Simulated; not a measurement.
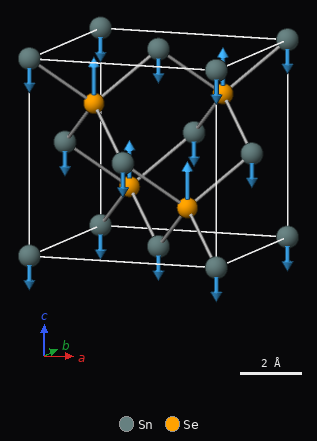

The lowest optical mode of solid SnSe (a generated structure) at a fixed volume, space group F-43m (No. 216), at the zone centre. The blue arrows are the displacements of the atoms (eigenvector over the root of the mass), of arbitrary overall length and sign. Style: ball-and-stick. Shown: the conventional cell (4 times the calculation's cell), slightly off an axis. Lengths and directions refer to the drawn axes.

Method: DFT LDA, scalar-relativistic, plane waves, PAW.

Input file:
```yaml
crystal:
  lattice:
    - [0.0, 3.2856, 3.2856]
    - [3.2856, 0.0, 3.2856]
    - [3.2856, 3.2856, 0.0]
  atoms:
    - { symbol: Sn, position: [0.0, 0.0, 0.0] }
    - { symbol: Se, position: [0.25, 0.25, 0.25] }
basis:
  ecutwfc: 420
kpoints:
  mp_grid: { grid: [8, 8, 8] }
hamiltonian:
  xc: lda
scf:
  occupations: { method: fermi_dirac, width: 0.15 }
output:
  eigenvalues: true
phonons:
  method: dfpt
  eigenvectors: true
```

Command:
```bash
dft run input.yaml --threads 4 --pin off --max-ram 12288MiB --backend cpu --events-out ev --progress --plain --runs-dir out
```

The frequencies depend somewhat on the k-mesh and the smearing.

Question: Is the structure stable against all modes at this point?

Answer: Yes: this softest mode has a real frequency, and so have all others here. That speaks for this wave vector alone: the rest of the zone isn't judged here. This is the T₂ mode (triply degenerate; one member of the set is drawn) at 124 cm⁻¹, the only optical level, infrared- and Raman-active by symmetry. The Se sublattice moves against the Sn sublattice, along c; the kinetic energy is shared as Se 60 %, Sn 40 %. In this calculation the crystal has no gap, so free carriers would screen its infrared response.

Cost: the LDA phonon run behind this took 7 s on 4 threads of AMD EPYC 7R43 (Zen 3), with a peak memory of 0.61 GiB. The host was shared, so the time is rough. The program was a development build.
